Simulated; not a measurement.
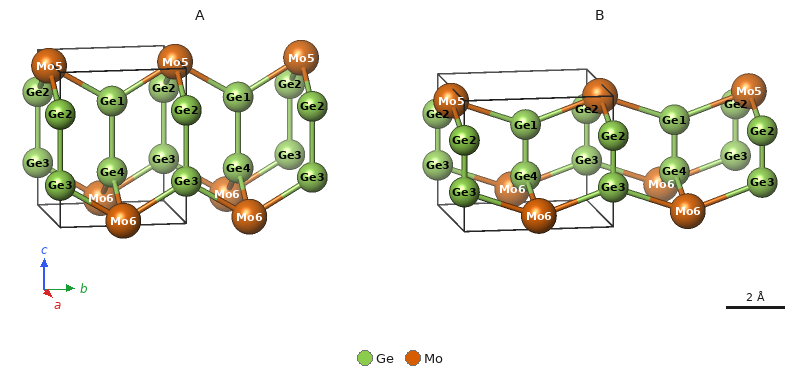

Two geometries of solid Ge2Mo (a generated structure, set up in P4/nmm) (coarse preliminary run), drawn at one scale. One is the start of a relaxation, the other its converged end. The picture is a ball-and-stick view of the cell of the calculation, repeated 1 × 2 × 1 with one cell outlined, seen slightly off an axis.

These are results of DFT PBE, scalar-relativistic, plane waves, PAW, not measurements. Settings: plane-wave cutoff 420 eV; k-point mesh 4 × 4 × 4; occupations gaussian; smearing width 0.1 eV; no spin polarisation; cell and atoms relaxed; force threshold 0.04 eV/Å; at most 70 steps.

Which of the two is the end point?

Structure A is the relaxed one. Over 9 accepted moves (14 points after the start) the energy falls by 1918 meV per atom. The largest force component goes from 17 to 0.018 eV/Å. Pressure: 8.70 GPa at the start and 0.07 GPa at the end. The line search rejected the trial steps at points 6, 7, 10 of the run, counted from 0. The SCF was repeated twice at an unchanged geometry on a basis and grid sized afresh for the cell, which shifted the energy by 4.5 meV per atom at most. The largest moves relative to the cell, 0.39 Å, are those of Mo5 and Mo6. Mo5 goes along +c. Largest moves by element: Mo 0.39 Å, Ge 0.17 Å. The volume changes by −15.1 %, with a = b 5.243 → 4.438 Å (−15.4 %), c 4.608 → 5.463 Å (+18.6 %). Among the contacts that change: Ge1–Ge4 1.820 → 2.504 Å, Ge1–Mo6 3.216 → 2.762 Å, Ge1–Mo5 2.780 → 2.579 Å, Ge1–Ge4 (another image) 2.788 → 2.959 Å. Among the angles between lasting bonds that change: Mo5–Ge1–Mo5 141.1° → 118.7°, Ge4–Ge1–Mo5 109.4° → 120.6°, Ge4–Ge1–Mo5 70.6° → 59.4°. The space group stays P4/nmm (No. 129). Cost: 2 min on 1 thread of AMD EPYC 7R43 64-Core Processor (Zen 3), on a shared host, peak memory 0.48 GiB.
